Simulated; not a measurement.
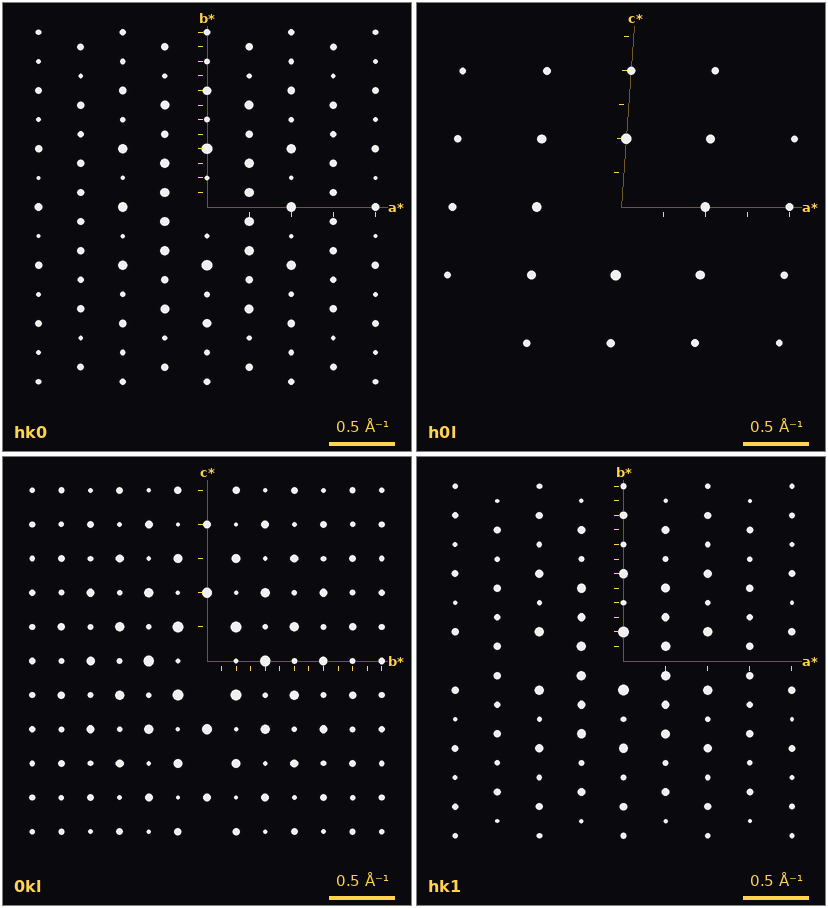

Simulated precession-type sections (X-rays; kinematic intensities, B = 0.5 Å²). The ticks mark integer indices of the conventional cell.

The compound is In. Structure: the geometry relaxed with DFT, LDA (PW92), plane waves (420 eV) with PAW, scalar-relativistic; the starting structure was generated, so it need not be a known form of this composition.

What cell do the layers give?

Answer. a* = 0.329, b* = 0.114, c* = 0.266 Å⁻¹, β* = 85.7°; the cell is monoclinic with a = 3.05 Å, b = 8.80 Å, c = 3.76 Å, β = 94.26°.

List the systematic absences.

Answer. Reflections are present only under these conditions. hkl: h + k = 2n; hk0: h + k = 2n; h0l: h = 2n, l = 2n; 0kl: k = 2n; h00: h = 2n; 0k0: k = 2n; 00l: l = 2n. The lattice is C-centred (C).

Which space groups fit?

Answer. The intensities have Laue symmetry 2/m (the hk0 layer shows 2mm, hk1 shows m). With these conditions the candidates are Cc (No. 9), C2/c (No. 15). Diffraction geometry alone does not choose among them; the structure has C2/c.

Timing: the run behind this (2 atoms in its input) needed 1.9 min on 2 threads (processor not recorded). The program was a development build.
